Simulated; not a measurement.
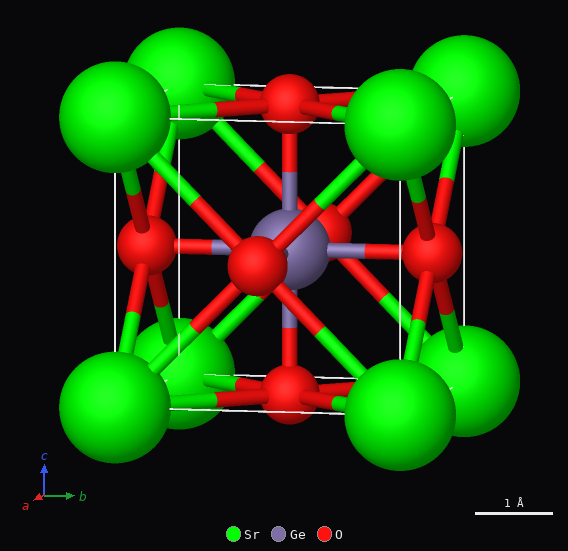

Structure drawing (ball-and-stick), viewed slightly off an axis. The lines enclose the conventional unit cell; boundary atoms appear with their images.

SrGeO3, cubic perovskite, space group Pm-3m (No. 221), a = 3.803 Å, b = 3.803 Å, c = 3.803 Å, α = 90.00°, β = 90.00°, γ = 90.00°. It derives from a structure type filled with these elements by a generator (whether the compound takes this form wasn't checked). Earlier steps of the study may have refined or changed the cell and positions. It was the input of a calculation with the program.

This one geometry was computed with an electronic-structure code (DFT, plane waves, PAW) at six levels of theory: LDA, PBE, PBE0, HSE06, LC-wPBE and r2SCAN. It was relaxed beforehand with r2SCAN.

**Which level gives the highest pressure at this volume, and what does that say about its equilibrium volume?**

Highest: PBE (7.0 GPa), which points to the largest equilibrium volume. Lowest, with the smallest volume: LDA (-5.8 GPa). Levels within 0.5 GPa of each other can't be told apart.

**How does the band gap change with the level of theory?**

LDA: a gap of 0.15 eV, indirect; PBE: a gap of 0.30 eV, indirect; r2SCAN: a gap of 0.95 eV, indirect; HSE06: a gap of 2.01 eV, indirect; PBE0: a gap of 2.73 eV, indirect; LC-wPBE: a gap of 7.46 eV, indirect.

**Collect the results in a table.**

| level | cutoff (eV) | k-mesh of the run's cell | gap (eV) | pressure (GPa) |
| --- | --- | --- | --- | --- |
| LDA | 420 | 6×6×6 | 0.15 | -5.8 |
| PBE | 420 | 6×6×6 | 0.30 | 7.0 |
| PBE0 | 420 | 4×4×4 | 2.73 | -1.1 |
| HSE06 | 420 | 4×4×4 | 2.01 | -1.0 |
| LC-wPBE | 420 | 4×4×4 | 7.46 | -3.8 |
| r2SCAN | 500 | 6×6×6 | 0.95 | 0.0 |

Gaps are taken on the k-mesh, the band path or extra points of each run.

Wall times with 5 atoms in the input: LDA single point, 0.93 s on 2 threads; PBE band structure, 1.5 s on 2 threads; r2SCAN single point, 2 s on 2 threads; LC-wPBE single point, 22 s on one NVIDIA H100 GPU, with 2 threads; PBE0 single point, 40 s on one NVIDIA H100 GPU, with 2 threads; HSE06 single point, 43 s on one NVIDIA H100 GPU, with 2 threads. They ran on 2 threads of AMD EPYC 7R13 (Zen 3), plus one NVIDIA H100 GPU for 3 of the runs. This isn't a like-for-like benchmark. The hosts were shared with other jobs. The program was a development build.
